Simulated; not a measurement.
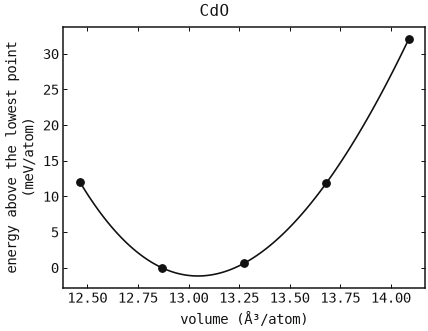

The picture above shows the energy above the lowest point against volume for CdO, space group Fm-3m (No. 225) (one of a set of cubic test structures, which need not be the stable phase).

Calculation (development build): equation of state of a cubic crystal from periodic Kohn-Sham density functional theory without spin, third-order Birch-Murnaghan fit to the free energies; pressure corrected for the finite basis. Level: r2SCAN.

structure type rock salt; atoms in cell 2; space group number 225; lattice centring face-centred primitive; k mesh 12×12×12; occupation method Fermi–Dirac; occupation width 0.1 eV; wave cutoff 500 eV; datasets soft-1 PAW; density tolerance 1e−07 eV; bands 17; density cutoff ratio 4; search for lower states default.

From this curve and the settings, what does the calculation give for the pressure at the same points?

The pressure falls from 7.6 GPa at volume 12.46 Å³/atom to −9.5 GPa at 14.09 Å³/atom, and changes sign near 13.06 Å³/atom.

```tsv
volume (Å³/atom)	pressure (GPa)
12.46	7.6
12.87	2.1
13.28	-2.5
13.68	-6.3
14.09	-9.5
```
